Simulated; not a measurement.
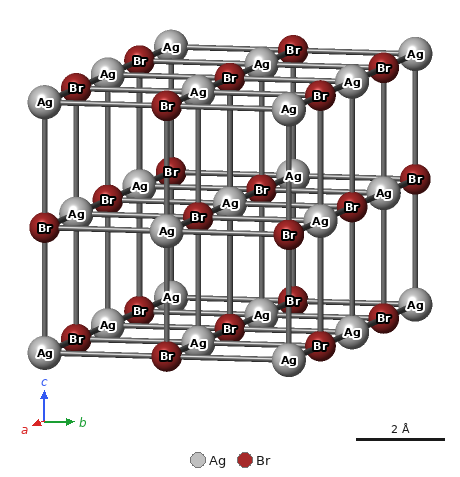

The starting point is a crystal of AgBr (built on the rocksalt type) at its r2SCAN-relaxed geometry. Style: ball-and-stick. Shown: the conventional cell (4 times the calculation's cell), repeated 2 × 1 × 1 with one cell outlined, slightly off an axis. Lengths and directions refer to the drawn axes.

The calculation used DFT, PBE, plane waves, PAW. Set-up: plane-wave cutoff 420 eV; k-point mesh 8 × 8 × 8; occupations fermi dirac; smearing width 0.02 eV; no spin polarisation.

The variant: The cell is strained by +2.0 % along c and none across it (volume +2.0 %). The atoms were relaxed with r2SCAN under that strain, and this is a single point on that geometry.

### Predict the response.

It lowers the energy by 1.8 meV per atom. The pressure goes from 1.2 to 0.4 GPa. The principal stresses (compression positive) are 0.1 GPa along c and 0.5 GPa across it. All forces vanish by symmetry. Among the bonded contacts that change: Ag–Br 2.893 → 2.893 to 2.951 Å. The space group (tolerance 0.01 Å) goes from Fm-3m (No. 225) to I4/mmm (No. 139).

The changed structure in the same view:

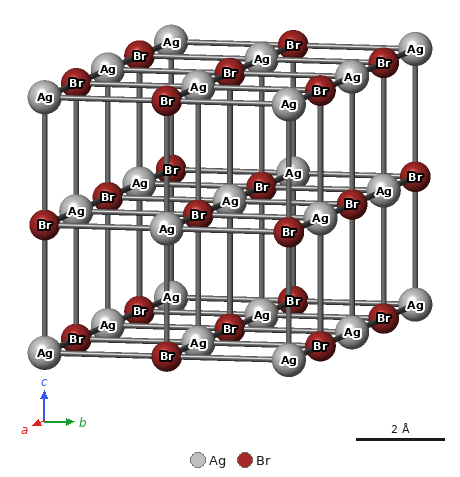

Of two timed runs behind this (PBE single point; inputs of 2 atoms), the shorter needed 6.2 s of wall time and the longer 7.3 s, on 2 threads (processor not recorded). Launch command: `dft run input.yaml --threads 2 --pin off --max-ram 2211MiB --backend cpu --events-out ev --progress --plain --runs-dir out`. The program was a development build.
